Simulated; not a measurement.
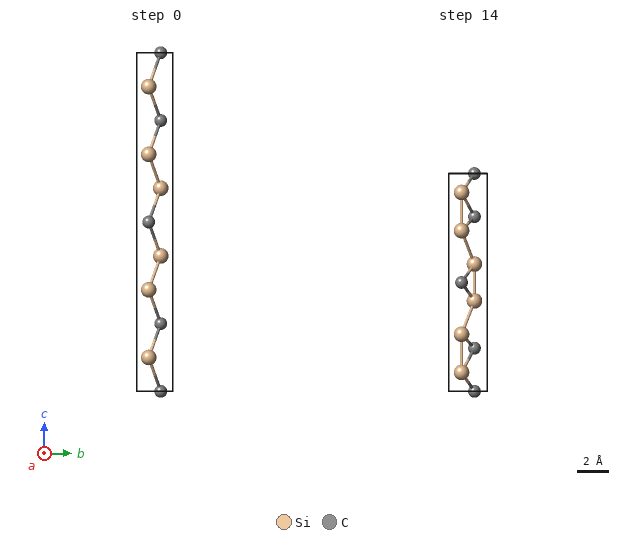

The structure of a crystal of Si₃C₂ (a generated structure, set up in P-6m2) (coarse preliminary run) before (left) and after (right) a relaxation, at one scale.

The picture is a ball-and-stick view of the cell of the calculation, seen along the a axis.

Theory: DFT PBE, scalar-relativistic, plane waves, PAW. (plane-wave cutoff 420 eV; k-point mesh 6 × 6 × 1; occupations gaussian; smearing width 0.1 eV; no spin polarisation; cell and atoms relaxed; force threshold 0.04 eV/Å; at most 70 steps)

Q: Summarise the run.

A: The energy falls by 1492 meV per atom in 13 accepted moves (14 points after the start). Largest force component: 1.9 eV/Å at the start, 0.017 eV/Å at the end. The pressure goes from −16.20 to 0.10 GPa. At 1 point the geometry stayed and the basis and grid were re-selected for the new cell (energy shift of 1.1 meV per atom at most each time). The largest moves relative to the cell, 0.54 Å, are those of Si atoms. By element the largest moves are Si 0.54 Å, C 0.03 Å. Cell: a = b 2.724 → 2.918 Å (+7.1 %), c 22.159 → 14.256 Å (−35.7 %). Volume −26.2 %. Near-neighbour distances that change, for instance: Si–Si 4.432 → 2.411 Å, Si–Si 4.432 → 2.477 Å, Si–Si 4.432 → 2.500 Å, C–Si 2.717 → 1.916 Å. Bond angles that change, for instance: Si–Si–Si 60.2° → 63.9°. The space group stays P-6m2 (No. 187).

Limits of the set-up: the k-point mesh may be coarse for a cell with partly filled bands.

Time and hardware: the PBE cell relaxation behind this (10 atoms in its input) took 49 s (wall time) on one thread of Intel Xeon at 2.7 GHz, with a peak memory of 0.38 GiB. Launch command: `dft run input.yaml --threads 1 --pin off --max-ram 2560MiB --backend cpu --events-out ev --progress --plain --runs-dir out`. The host was shared, so the time is rough. The program was a development build.
